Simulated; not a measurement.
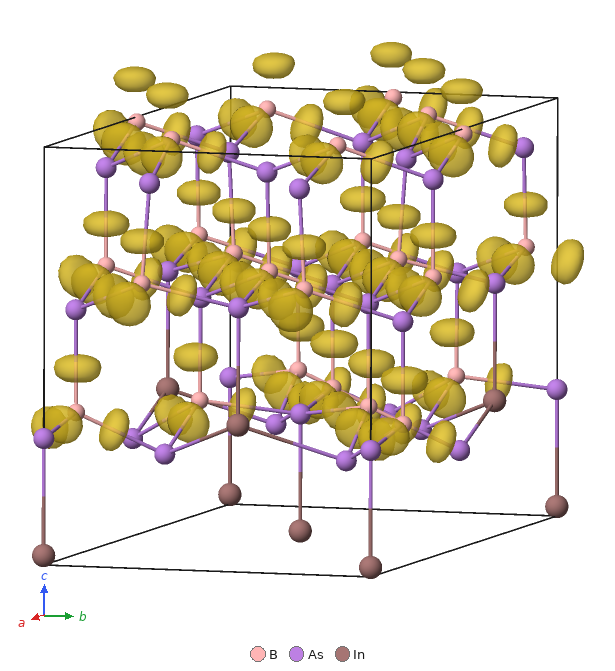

Figure 1: InB$_{5}$As$_{6}$. Isosurface of the ELF at 0.8 (yellow), seen slightly off an axis. Core shells and regions of very low density are left out. Sticks mark near contacts.

Space group Cm (the run itself found P1); a generated structure, not necessarily the stable one.

All numbers below come from DFT PBEsol, scalar-relativistic, plane waves, PAW.

In a PAW calculation such maps are meaningful between the atoms, not at the nuclei.

```
B As In
1.0
     4.98007    9.90397    4.97943
     5.03758    0.00017   -5.03728
    -5.02388    4.99605   -5.02376
B As In
20 24 4
Direct
  0.74906 0.75388 0.98794
  0.24906 0.25388 0.98794
  0.66859 0.49999 0.66780
  0.16859 0.99999 0.66780
  0.91693 0.74848 0.66758
  0.41693 0.24848 0.66758
  0.08762 0.74156 0.34043
  0.58762 0.24156 0.34043
  0.00366 0.49998 0.98710
  0.50366 0.99998 0.98710
  0.24906 0.74613 0.98798
  0.74906 0.24613 0.98798
  0.41692 0.75151 0.66759
  0.91692 0.25151 0.66759
  0.16713 0.50000 0.66752
  0.66713 0.00000 0.66752
  0.58752 0.75837 0.34046
  0.08752 0.25837 0.34046
  0.32676 0.50004 0.33975
  0.82676 0.00004 0.33975
  0.91081 0.72911 0.90779
  0.41081 0.22911 0.90779
  0.68204 0.50000 0.90778
  0.18204 0.00000 0.90778
  0.83482 0.50000 0.60541
  0.33482 0.00000 0.60541
  0.08664 0.74365 0.58642
  0.58664 0.24365 0.58642
  0.02282 0.49998 0.23301
  0.52282 0.99998 0.23301
  0.24170 0.72261 0.23384
  0.74170 0.22261 0.23384
  0.16782 0.49999 0.90231
  0.66782 0.99999 0.90231
  0.41079 0.77090 0.90779
  0.91079 0.27090 0.90779
  0.58662 0.75632 0.58645
  0.08662 0.25632 0.58645
  0.32958 0.50000 0.58589
  0.82958 0.00000 0.58589
  0.74158 0.77760 0.23382
  0.24158 0.27760 0.23382
  0.50082 0.49997 0.30270
  0.00082 0.99997 0.30270
  0.50050 0.50000 0.02280
  0.00050 0.00000 0.02280
  0.83583 0.50017 0.32497
  0.33583 0.00017 0.32497
```

Identify the bonds, lone pairs and shells in this picture.

The ELF exceeds this value in 80 regions between bonded As–B atoms (shared pairs), counted in one cell of 48 atoms. Regions shared between cells count once. Along the contacts the grid gives the following. B–As (2.04 Å): the ELF peaks at about 0.90 between the atoms; a shared electron pair. In–As (2.41 Å): the ELF peaks at about 0.75 between the atoms.

The PBEsol single point behind this (24 atoms in its input) took 3.4 min of wall time on 4 threads of Arm Neoverse V1, with a peak memory of 2.9 GiB. Command: `dft run input.yaml --threads 4 --pin off --max-ram 9216MiB --backend cpu --events-out ev --progress --plain --runs-dir out`. The host was shared, and the program was a development build.
